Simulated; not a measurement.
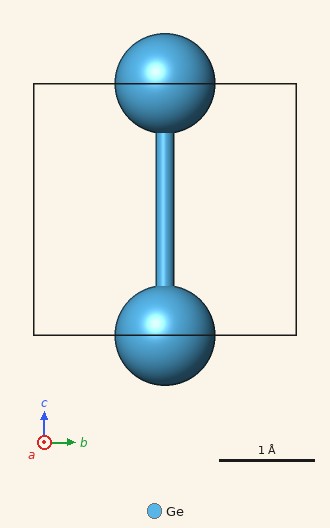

*The structure as given in the input (ball-and-stick view of the cell of the calculation, along the a axis; atoms are numbered from 1 in the order of the input).*

Near neighbours in the crystal (not all of them lie inside the picture): Ge has 6 Ge at 2.65 to 2.76 Å.

# Ge: geometry relaxation

System: Ge (P4/mmm, 1 atom in the cell).
Method: DFT PBE, scalar-relativistic, plane waves, PAW, no spin polarisation.

The structure was made by a generator, so it may or may not be a known phase. Figures and captions count atoms from 1; the log counts them from 0 in places.

Output
```
Engine: dft, aarch64-unknown-linux-gnu
Pseudopotentials: kind: paw
Pseudopotential: Ge, paw, valence charge 14, recommended cutoff 420 eV (normal), Ge.paw
Functional definition: PBE
  parameter kappa = 0.804
  parameter beta = 0.06672455060314922
  exchange = pbe_x(kappa = kappa, mu = beta*pi^2/3)
  correlation = pbe_c(beta = beta)
Crystal: 1 atoms, lattice volume = 20.265 Å³
Basis set: ecut = 420 eV, 397 PW (Γ), exchange–correlation on 40×40×36 points (8 copies of the dense FFT grid, shifted against one another)
Bands: 11, of which v1, the nominal top of the filled ones, is band 7 counted from 1 (6 counted from 0)
Symmetry: 16 space group operations
Space group: P4/mmm (ITA 123), of the structure as read, at distance tolerance 2.7e-5 Å
k-points: 726 of 8000
Non-local potential: Ge, projectors of the file, l = 0: 2, l = 1: 2, l = 2: 3, l = 3: 1
PAW form: soft (Blöchl's): semilocal exchange-correlation on the pseudo side does not see the compensation charge
PAW one-centre angular grid: Ge, 590 points (default); XC on 64 Gauss nodes
Initial density: superposition of atomic densities (neutral atoms: chi_scale 0, normalization atom), corrected by the library's trained network
Initial wavefunctions: pseudopotential atomic-orbital guess
Functional: x = pbe(κ = 0.804, μ = 0.2195149727645171), c = pbe(β = 0.06672455060314922)
SCF iter   1: F=—  HF=-4294.730035 eV  |F-HF|=—  |Δ(HF+E_count)|=         —  Δρ=1.15e-3  dr2=1.86e-4  ethr=1.77e-3  ⟨swp⟩=5.1  Hψ=46129  notcnv=0
preconditioner: auto → none  [metal: Δε(μ)=0.002 eV  Ē_g=27.059 eV  σ=0.100 eV  W_gap=0.01  n_scr=6 (ndim 8)  ℏωp=30.9 eV  f_vac=0.000  D(μ)=0.52/eV (n_scr^D=0)  sad-step TF]
SCF iter   2: F=—  HF=-4294.729924 eV  |F-HF|=—  |Δ(HF+E_count)|=   1.10e-4  Δρ=8.36e-4  dr2=1.01e-4  ethr=1.33e-6  ⟨swp⟩=2.0  Hψ=18014  notcnv=0
SCF iter   3: F=—  HF=-4294.729983 eV  |F-HF|=—  |Δ(HF+E_count)|=   5.84e-5  Δρ=3.00e-4  dr2=1.32e-5  ethr=7.21e-7  ⟨swp⟩=2.7  Hψ=12777  notcnv=0
SCF iter   4: F=—  HF=-4294.730022 eV  |F-HF|=—  |Δ(HF+E_count)|=   3.90e-5  Δρ=7.69e-5  dr2=6.80e-7  ethr=9.45e-8  ⟨swp⟩=2.0  Hψ=9283  notcnv=0
SCF iter   5: F=—  HF=-4294.730021 eV  |F-HF|=—  |Δ(HF+E_count)|=   6.88e-7  Δρ=2.79e-5  dr2=7.83e-8  ethr=4.86e-9  ⟨swp⟩=2.0  Hψ=12055  notcnv=0
SCF iter   6: F=-4294.730021 eV  HF=-4294.730021 eV  |F-HF|=1.94e-8  |Δ(HF+E_count)|=   4.95e-8  Δρ=7.33e-6  dr2=6.33e-9  ethr=5.59e-10  ⟨swp⟩=8.1  Hψ=50080  notcnv=0
SCF 1 converged in 6 iterations: F = -4294.730021 eV  dr2 = 6.33e-9
  greatest PAW one-centre occupation: 0.998 electrons in one spin orbital (limit 2), on the Ge atom at site 0 (counted from 0), in its partial waves of l = 2
relax step   1: F+E_penalty+E_count = -4294.73002092 eV  Δ(F+E_penalty+E_count) = +0.000e0 eV  max|allowed force component| = 0.000e0 eV/Å  Δτ_max = 0.0000 Å  P = -0.876 GPa  Ω = 20.265 Å³  (6 SCF iters, dr2 threshold 1.00e-7 eV, accepted)
Crystal: 1 atoms, lattice volume = 19.854 Å³
Basis set: ecut = 420 eV, 389 PW (Γ), exchange–correlation on 40×40×36 points (8 copies of the dense FFT grid, shifted against one another)
Initial density: handed on by an earlier stage of this run
Initial wavefunctions: those handed on with the density
iter 1 solved again at ethr=3.14e-6 eV; its pass at ethr=3.10e-3 eV (dr2=4.39e-4 eV) is discarded
SCF iter   1: F=—  HF=-4294.735798 eV  |F-HF|=—  |Δ(HF+E_count)|=         —  Δρ=1.36e-3  dr2=4.29e-4  ethr=3.14e-6  ⟨swp⟩=1.4  Hψ=61026  notcnv=0
preconditioner: auto → none  [metal: Δε(μ)=0.002 eV  Ē_g=27.159 eV  σ=0.100 eV  W_gap=0.01  n_scr=6 (ndim 8)  ℏωp=31.2 eV  f_vac=0.000  D(μ)=0.52/eV (n_scr^D=0)]
SCF iter   2: F=—  HF=-4294.735698 eV  |F-HF|=—  |Δ(HF+E_count)|=   1.00e-4  Δρ=5.03e-4  dr2=4.75e-5  ethr=3.07e-6  ⟨swp⟩=1.1  Hψ=8085  notcnv=0
SCF iter   3: F=—  HF=-4294.735715 eV  |F-HF|=—  |Δ(HF+E_count)|=   1.71e-5  Δρ=8.34e-5  dr2=8.97e-7  ethr=3.40e-7  ⟨swp⟩=1.5  Hψ=8513  notcnv=0
SCF iter   4: F=—  HF=-4294.735716 eV  |F-HF|=—  |Δ(HF+E_count)|=   7.82e-7  Δρ=3.03e-5  dr2=9.17e-8  ethr=7.14e-10  ⟨swp⟩=8.2  Hψ=53992  notcnv=0
SCF iter   5: F=-4294.735716 eV  HF=-4294.735716 eV  |F-HF|=4.30e-10  |Δ(HF+E_count)|=   1.30e-7  Δρ=3.28e-6  dr2=1.17e-9  ethr=6.55e-10  ⟨swp⟩=8.0  Hψ=51487  notcnv=0
SCF 2 converged in 5 iterations: F = -4294.735716 eV  dr2 = 1.17e-9
relax step   2: F+E_penalty+E_count = -4294.73571572 eV  Δ(F+E_penalty+E_count) = -5.695e-3 eV  max|allowed force component| = 0.000e0 eV/Å  Δτ_max = 0.0000 Å  P = +0.302 GPa  Ω = 19.854 Å³  energy of the carried Pulay correction = +7.523e-5 eV  (5 SCF iters, dr2 threshold 1.00e-7 eV, accepted)
Crystal: 1 atoms, lattice volume = 19.942 Å³
iter 1 solved again at ethr=5.27e-6 eV; its pass at ethr=3.10e-3 eV (dr2=7.38e-4 eV) is discarded
SCF iter   1: F=—  HF=-4294.737677 eV  |F-HF|=—  |Δ(HF+E_count)|=         —  Δρ=1.59e-3  dr2=6.59e-4  ethr=5.27e-6  ⟨swp⟩=1.9  Hψ=60864  notcnv=0
preconditioner: auto → none  [metal: Δε(μ)=0.023 eV  Ē_g=27.134 eV  σ=0.100 eV  W_gap=0.13  n_scr=6 (ndim 8)  ℏωp=31.1 eV  f_vac=0.000  D(μ)=0.51/eV (n_scr^D=0)]
SCF iter   2: F=—  HF=-4294.737468 eV  |F-HF|=—  |Δ(HF+E_count)|=   2.09e-4  Δρ=5.11e-4  dr2=6.01e-5  ethr=4.70e-6  ⟨swp⟩=1.2  Hψ=8209  notcnv=0
SCF iter   3: F=—  HF=-4294.737464 eV  |F-HF|=—  |Δ(HF+E_count)|=   4.30e-6  Δρ=6.24e-5  dr2=4.15e-7  ethr=4.29e-7  ⟨swp⟩=1.6  Hψ=8619  notcnv=0
SCF iter   4: F=-4294.737464 eV  HF=-4294.737464 eV  |F-HF|=4.39e-9  |Δ(HF+E_count)|=   3.47e-7  Δρ=6.26e-6  dr2=8.34e-9  ethr=7.14e-10  ⟨swp⟩=8.1  Hψ=51598  notcnv=0
SCF 3 converged in 4 iterations: F = -4294.737464 eV  dr2 = 8.34e-9
relax step   3: F+E_penalty+E_count = -4294.73746424 eV  Δ(F+E_penalty+E_count) = -1.749e-3 eV  max|allowed force component| = 0.000e0 eV/Å  Δτ_max = 0.0000 Å  P = -0.062 GPa  Ω = 19.942 Å³  energy of the carried Pulay correction = +6.510e-5 eV  (4 SCF iters, dr2 threshold 1.00e-7 eV, accepted)
Crystal: 1 atoms, lattice volume = 19.929 Å³
iter 1 solved again at ethr=1.09e-7 eV; its pass at ethr=3.10e-3 eV (dr2=1.53e-5 eV) is discarded
SCF iter   1: F=—  HF=-4294.737539 eV  |F-HF|=—  |Δ(HF+E_count)|=         —  Δρ=2.73e-4  dr2=1.96e-5  ethr=1.09e-7  ⟨swp⟩=2.0  Hψ=57960  notcnv=0
preconditioner: auto → none  [metal: Δε(μ)=0.034 eV  Ē_g=27.137 eV  σ=0.100 eV  W_gap=0.19  n_scr=6 (ndim 8)  ℏωp=31.1 eV  f_vac=0.000  D(μ)=0.50/eV (n_scr^D=0)]
SCF iter   2: F=—  HF=-4294.737545 eV  |F-HF|=—  |Δ(HF+E_count)|=   6.41e-6  Δρ=8.59e-5  dr2=1.75e-6  ethr=1.09e-7  ⟨swp⟩=1.9  Hψ=8783  notcnv=0
SCF iter   3: F=-4294.737545 eV  HF=-4294.737545 eV  |F-HF|=8.49e-9  |Δ(HF+E_count)|=   5.03e-7  Δρ=9.90e-6  dr2=9.68e-9  ethr=7.14e-10  ⟨swp⟩=5.8  Hψ=40901  notcnv=0
SCF 4 converged in 3 iterations: F = -4294.737545 eV  dr2 = 9.68e-9
relax step   4: F+E_penalty+E_count = -4294.73754452 eV  Δ(F+E_penalty+E_count) = -8.028e-5 eV  max|allowed force component| = 0.000e0 eV/Å  Δτ_max = 0.0000 Å  P = -0.019 GPa  Ω = 19.929 Å³  energy of the carried Pulay correction = +6.650e-5 eV  (3 SCF iters, dr2 threshold 1.00e-7 eV, accepted)
Basis set: ecut = 420 eV, 389 PW (Γ), exchange–correlation on 40×40×40 points (8 copies of the dense FFT grid, shifted against one another)
Initial wavefunctions: pseudopotential atomic-orbital guess (no wavefunctions were taken with the density)
iter 1 solved again at ethr=3.88e-8 eV; its pass at ethr=3.10e-3 eV (dr2=5.43e-6 eV) is discarded
SCF iter   1: F=—  HF=-4294.736798 eV  |F-HF|=—  |Δ(HF+E_count)|=         —  Δρ=7.64e-4  dr2=2.46e-6  ethr=3.88e-8  ⟨swp⟩=2.9  Hψ=64281  notcnv=0
preconditioner: auto → none  [metal: Δε(μ)=0.034 eV  Ē_g=27.138 eV  σ=0.100 eV  W_gap=0.19  n_scr=6 (ndim 8)  ℏωp=31.1 eV  f_vac=0.000  D(μ)=0.50/eV (n_scr^D=0)]
SCF iter   2: F=—  HF=-4294.737323 eV  |F-HF|=—  |Δ(HF+E_count)|=   5.25e-4  Δρ=3.82e-4  dr2=6.23e-7  ethr=1.75e-8  ⟨swp⟩=1.2  Hψ=8166  notcnv=0
SCF iter   3: F=—  HF=-4294.737484 eV  |F-HF|=—  |Δ(HF+E_count)|=   1.61e-4  Δρ=2.07e-5  dr2=1.80e-8  ethr=4.45e-9  ⟨swp⟩=2.0  Hψ=12434  notcnv=0
SCF iter   4: F=—  HF=-4294.737484 eV  |F-HF|=—  |Δ(HF+E_count)|=   3.28e-7  Δρ=1.06e-6  dr2=2.55e-10  ethr=1.28e-10  ⟨swp⟩=2.0  Hψ=13085  notcnv=0
SCF iter   5: F=—  HF=-4294.737484 eV  |F-HF|=—  |Δ(HF+E_count)|=  7.00e-11  Δρ=4.33e-7  dr2=3.28e-11  ethr=1.82e-12  ⟨swp⟩=1.2  Hψ=8165  notcnv=0
SCF iter   6: F=-4294.737484 eV  HF=-4294.737484 eV  |F-HF|=9.09e-13  |Δ(HF+E_count)|=  3.73e-11  Δρ=3.42e-8  dr2=7.57e-14  ethr=1.00e-12  ⟨swp⟩=5.0  Hψ=27710  notcnv=0
SCF 5 converged in 6 iterations: F = -4294.737484 eV  dr2 = 7.57e-14
relax step   5: F+E_penalty+E_count = -4294.73748441 eV  Δ(F+E_penalty+E_count) = +6.011e-5 eV  max|allowed force component| = 0.000e0 eV/Å  Δτ_max = 0.0000 Å  P = -0.017 GPa  Ω = 19.929 Å³  stress off target by 2.81e-2 GPa  SCF on the basis re-selected at this cell (its energy is not comparable with the rows above)  (6 SCF iters)
```

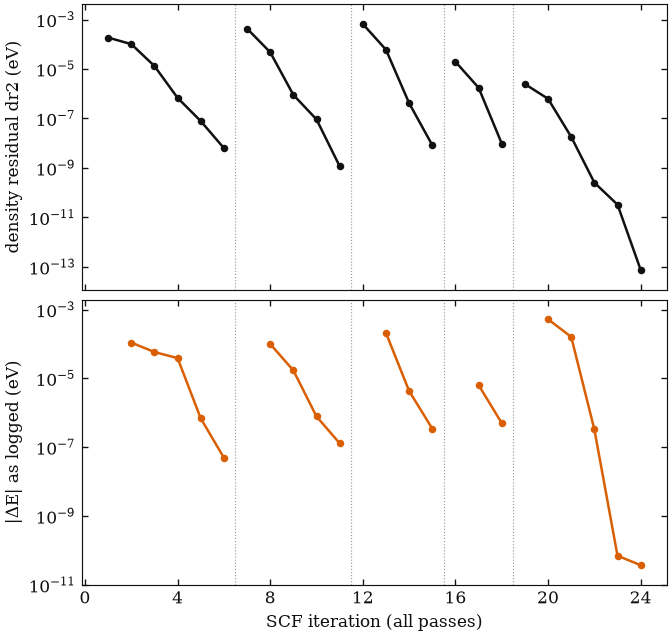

*Convergence of the self-consistent field: density residual dr2 and size of the energy change against the SCF iteration. The dotted lines part the SCF passes of the relaxation: geometry steps, rejected trials and re-solves on a re-selected basis.*

The 5 passes take 3 to 6 iterations each, 24 in all.

```
basis re-selected at this cell: Δ(F+E_penalty+E_count) = +6.011e-5 eV, ΔP = +0.002 GPa vs the last step (what re-selecting the basis moved, of the pressure what is left beyond the Pulay correction that the steps carried, after the strain that the cell walked since its last selection, with what the two solves' SCF thresholds leave and, on support functions, any second-order correction that the steps lacked; it is no measure of the basis error at this ecutwfc). The dense FFT grid was sized anew with the basis: this SCF ran on 20×20×20 points, the steps before it on 20×20×18, so part of this shift can come from that change (see relax.cell in the input reference). This SCF's stress stands 2.81e-2 GPa from its target on what of the cell is left free (relax.cell.stress_tol is 5.00e-2 GPa) and its largest allowed force component is 0.00e0 eV/Å (relax.f_tol is 1.00e-2 eV/Å): within both
SCF converged after 6 iterations
Free energy (F): -4294.737484 eV
Harris-Foulkes:  -4294.737484 eV  (|F-HF|=9.09e-13)
Internal energy: -4294.734980 eV  (E = F + TS)
E sigma→0 (E₀):  -4294.736232 eV
Entropy (-TS):   -0.002504 eV (-2.504 meV/atom)
Fermi energy:    9.974574 eV
--- Per-component energies (eV) ---
  E_band       = -125.806014
  E_kinetic    = 110.408931
  E_local      = -2223.884933  (includes V_loc(G=0)·N_el)
  E_nonlocal   = 416.382112
  E_hartree    = 972.276463
  E_xc         = -75.425829
  E_vxc        = -64.362558  (∫ρ·V_xc dr)
  E_paw        = -2017.688653  (= ΣΔE_a)
  E_vpaw       = -308.902796  (= ΣTr[D̂ρ^β])
  E_aug_tail   = 0.000300  (compensation charges beyond the density's cutoff)
  E_ewald      = -1476.803372
  E_smearing   = -0.002504  (= −TS)
  E_closure    = -0.000000  (closes the sum)
  Σ components = -4294.737484   (vs F -4294.737484, Δ=0.00e0)
--- Forces (eV/Å), atoms counted from 1 ---
  atom   1  Ge     0.00000000     0.00000000     0.00000000
  max |Σ_I F_I| component: 2.52e-29 eV/Å
--- Stress (GPa, compression-positive) ---
       -0.028118       0.000000       0.000000
        0.000000      -0.028118       0.000000
        0.000000       0.000000       0.004669
  P = ⅓ Tr σ = -0.0172 GPa (-0.172 kbar)
--- Band table (eV; the first three rows and the last of 726) ---
  k-point 0: bands = ["-14.6669", "-14.6666", "-14.4247", "-14.4246", "-14.4246", "-2.7338", "16.5688", "16.5688", "16.5808", "19.9570", "19.9631"]
  k-point 1: bands = ["-14.6663", "-14.6622", "-14.4261", "-14.4261", "-14.4246", "-2.6850", "15.7719", "16.6158", "16.6158", "20.0003", "20.6059"]
  k-point 2: bands = ["-14.6654", "-14.6486", "-14.4307", "-14.4307", "-14.4242", "-2.5386", "14.2453", "16.7556", "16.7556", "20.1298", "21.3925"]
  k-point 725: bands = ["-14.5655", "-14.5655", "-14.5654", "-14.3458", "-14.3455", "9.4284", "10.3186", "10.3236", "10.3236", "16.8633", "16.8633"]
--- Relaxed structure (4 steps of the walk, 4 accepted, 1 SCFs on fresh bases) ---
  F+E_penalty+E_count = -4294.73748441 eV   max|allowed force component| = 0.000e0 eV/Å   (the final SCF, on the basis selected at the relaxed cell)
  cell:  # Å, volume = 19.9288 Å³
    - [2.711478700436715, 0.0, 0.0]
    - [0.0, 2.711478700436715, 0.0]
    - [0.0, 0.0, 2.710614632023426]
  atoms:
    - { symbol: Ge, position: [0.5, 0.5, 0.0] }
```

Trajectory as extended XYZ (Å, eV, eV/Å), 5 frames, from step=1 to step=5
```
1
Lattice="2.7648 0.0000 0.0000 0.0000 2.7648 0.0000 0.0000 0.0000 2.6510" Properties=species:S:1:pos:R:3:forces:R:3 step=1 energy=-4294.73002 pressure_GPa=-0.88
Ge    1.3824    1.3824    0.0000    0.0000   0.0000   0.0000
1
Lattice="2.7270 0.0000 0.0000 0.0000 2.7270 0.0000 0.0000 0.0000 2.6698" Properties=species:S:1:pos:R:3:forces:R:3 step=2 energy=-4294.73572 pressure_GPa=0.30
Ge    1.3635    1.3635    0.0000    0.0000   0.0000   0.0000
1
Lattice="2.7081 0.0000 0.0000 0.0000 2.7081 0.0000 0.0000 0.0000 2.7193" Properties=species:S:1:pos:R:3:forces:R:3 step=3 energy=-4294.73746 pressure_GPa=-0.06
Ge    1.3540    1.3540    0.0000    0.0000   0.0000   0.0000
1
Lattice="2.7115 0.0000 0.0000 0.0000 2.7115 0.0000 0.0000 0.0000 2.7106" Properties=species:S:1:pos:R:3:forces:R:3 step=4 energy=-4294.73754 pressure_GPa=-0.02
Ge    1.3557    1.3557    0.0000    0.0000   0.0000   0.0000
1
Lattice="2.7115 0.0000 0.0000 0.0000 2.7115 0.0000 0.0000 0.0000 2.7106" Properties=species:S:1:pos:R:3:forces:R:3 step=5 energy=-4294.73748 pressure_GPa=-0.02
Ge    1.3557    1.3557    0.0000    0.0000   0.0000   0.0000
```

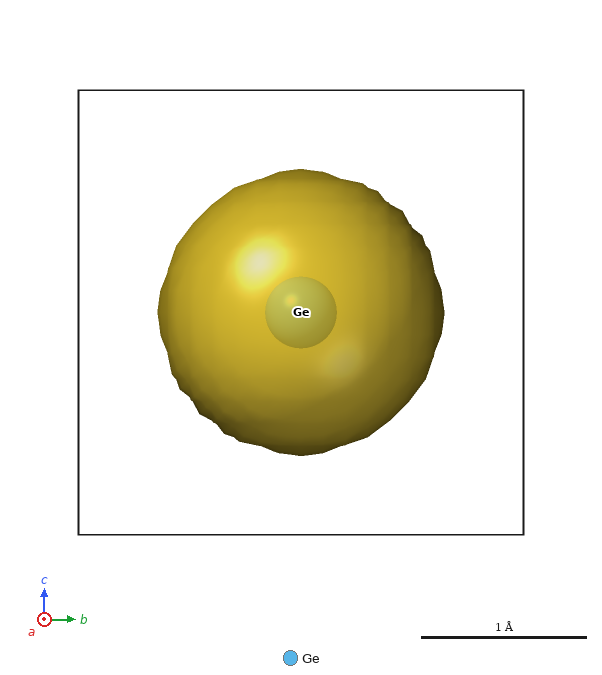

*Isosurface of the valence charge density (pseudo) at 0.6 e/Å³ (yellow), seen along the a axis. Sticks mark near contacts. The outline is the cell set on symmetry axes.*

At this value the density breaks into separate islands; it holds about 75 % of the electrons treated as valence (semicore included). It is pinched off along the Ge–Ge (2.71 Å) contacts. On the grid the lowest density along these lines, outside the cores, is 0.29 e/Å³ (Ge–Ge, 2.71 Å). The plotted fields are those of the smooth pseudo-waves, so they aren't physical inside the PAW spheres.

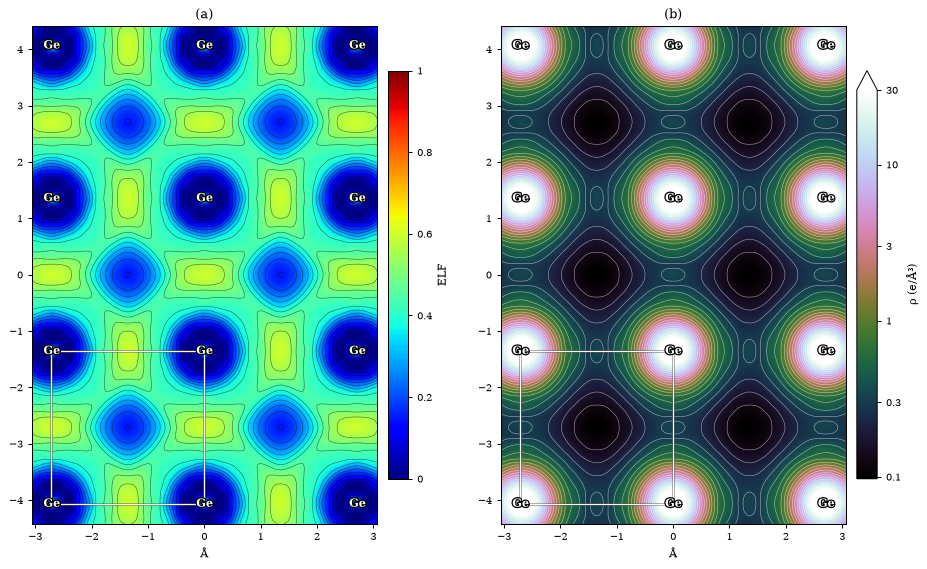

*(a) electron localisation function; (b) valence electron density on the (010) plane of the conventional cell.*

Atoms in the plane: Ge. Ge–Ge (2.71 Å): ρ at the midpoint is about 0.34 e/Å³, with its minimum of 0.29 e/Å³ about 1.2 Å from Ge; the ELF is about 0.60 at the midpoint, which marks metallic bonding. Away from the nuclei the density in this plane falls to 0.1 e/Å³ at its lowest.

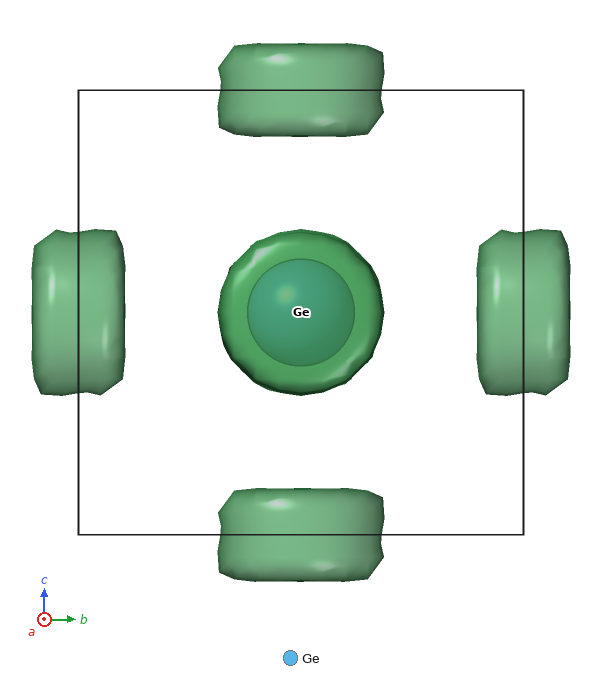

*Isosurface of the electron localisation function at 0.5 (green), seen along the a axis. Only the valence region is drawn (cores and ρ < 0.01 e/Å³ removed). Sticks mark near contacts. The outline is the cell set on symmetry axes.*

Profiles from the grid: Ge–Ge (2.71 Å): the ELF is about 0.60 at the midpoint, as expected for metallic bonding.

The run was set up as follows.

The input
```yaml
crystal:
  lattice:
    - [2.7647841815, 0.0, 0.0]
    - [0.0, 2.7647841815, 0.0]
    - [0.0, 0.0, 2.6510427393]
  atoms:
    - { symbol: Ge, position: [0.5, 0.5, 0.0] }
basis:
  ecutwfc: 420
kpoints:
  mp_grid: { grid: [20, 20, 20] }
hamiltonian:
  xc: pbe
scf:
  occupations: { method: gaussian, width: 0.1 }
output:
  forces: true
  stress: true
  eigenvalues: true
  write_density: true
  write_potential: true
  elf: true
  volumetric_format: npy
relax:
  adjacent_minimum: "off"
  f_tol: 0.01
  max_steps: 80
  cell: { stress_tol: 0.05 }
```

Launched with:
```bash
dft run input.yaml --threads 1 --pin off --max-ram 2560MiB --backend cpu --events-out ev --progress --plain --runs-dir out
```

Results in brief

```json
{"quantity": "outcome", "value": "converged"}
{"quantity": "space group (tolerance 0.01 Å)", "value": "P4/mmm (123) → Pm-3m (221)"}
{"quantity": "electrons treated", "value": "14"}
{"quantity": "free energy", "value": "−4294.7375 eV"}
{"quantity": "Fermi energy", "value": "9.975 eV"}
{"quantity": "gap on the k-point mesh", "value": "none (metallic)"}
{"quantity": "pressure", "value": "−0.02 GPa"}
{"quantity": "final volume", "value": "19.93 Å³"}
{"quantity": "largest force (length of the vector) at the end", "value": "under 0.001 eV/Å"}
{"quantity": "final cell", "value": "a = 2.711 Å, b = 2.711 Å, c = 2.711 Å, α = 90.00°, β = 90.00°, γ = 90.00°"}
{"quantity": "hardware", "value": "1 thread of Arm Neoverse V2, 24 GiB of memory available, shared host"}
{"quantity": "wall time", "value": "46 s"}
{"quantity": "peak memory", "value": "0.44 GiB"}
```
